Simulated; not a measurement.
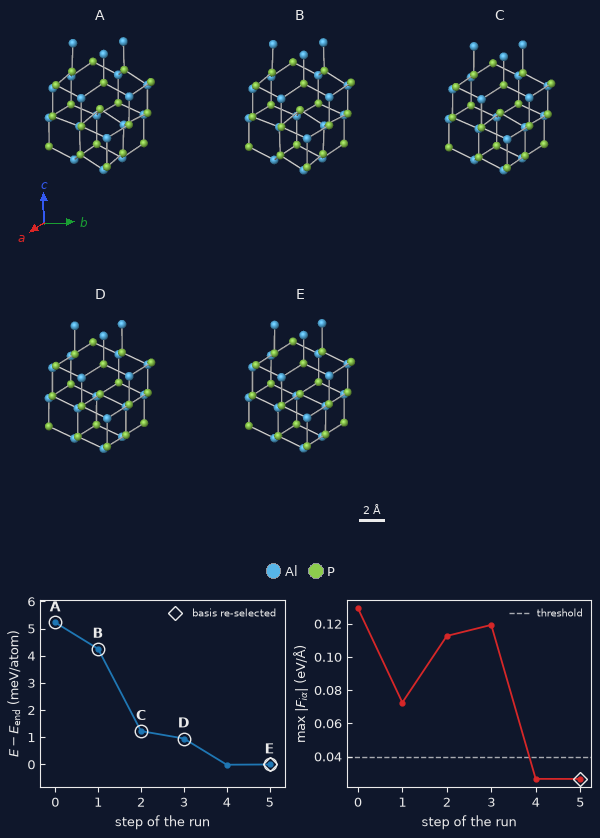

Frames of a relaxation of a crystal of Al₇P₈ (a generated structure, set up in P1) (coarse preliminary run), marked on the history of the run. The picture is a ball-and-stick view of the atoms within 5.8 Å of the atom that moves most (axes of the larger cell on standard axes (3 times the calculation's cell) (origin shifted)), seen slightly off an axis.

Case: 1 of 8 Al atoms taken out at random, relaxed further on a centred mesh.

All numbers below come from DFT PBE, scalar-relativistic, plane waves, PAW. (plane-wave cutoff 420 eV; k-point mesh 3 × 3 × 3; occupations gaussian; smearing width 0.1 eV; no spin polarisation; cell and atoms relaxed; force threshold 0.04 eV/Å; at most 25 steps)

### Describe the path.

A P atom moves most relative to the cell: 0.39 Å along −c. By element the largest moves are P 0.39 Å, Al 0.16 Å. Cell: a 7.737 → 7.748 Å (+0.1 %), b 7.728 → 7.750 Å (+0.3 %), c 19.106 → 18.968 Å (−0.7 %). Volume −0.3 %. Among the contacts that change: Al–P 2.402 → 2.369 Å, Al–P 2.354 → 2.368 Å. Among the angles between lasting bonds that change: P–Al–P 94.3° → 108.5°, P–Al–P 94.8° → 108.6°, Al–P–Al 99.6° → 109.9°. Within 0.06 Å the space group is R3m at the start and F-43m at the end; at a tighter tolerance small leftover displacements or strains of the cell lower it. After 4 accepted moves (5 points after the start) the energy has fallen by 5.2 meV per atom. The largest force component goes from 0.13 to 0.027 eV/Å. Pressure: −0.07 GPa at the start and 0.06 GPa at the end. The SCF was repeated once at an unchanged geometry on a basis and grid sized afresh for the cell, which shifted the energy by less than 0.05 meV per atom at most. Cost: 40 s on 4 threads of Intel(R) Xeon(R) Platinum 8259CL CPU @ 2.50GHz (Skylake/Cascade Lake) (shared host), peak memory 0.82 GiB. From step 0 to 1: a P atom moves most (0.03 Å), energy −1.0 meV per atom. From step 1 to 2: P atoms move most (0.17 Å), volume −0.4 %, energy −3.0 meV per atom. From step 2 to 3: a P atom moves most (0.19 Å), volume +0.2 %, energy −0.3 meV per atom. From step 3 to 5: a P atom moves most (0.05 Å), volume −0.2 %, energy −1.0 meV per atom.

```csv
step,"E − E(0), meV/atom","largest force component, eV/Å","pressure, GPa","volume, Å³/atom",note
0,0.00,0.1294,-0.07,21.985,
1,-0.97,0.0726,-0.05,22.003,
2,-4.00,0.1127,-0.27,21.912,
3,-4.27,0.1194,-0.47,21.961,
4,-5.24,0.0266,0.06,21.919,
5,-5.23,0.0265,0.06,21.919,"same geometry, new basis"
```
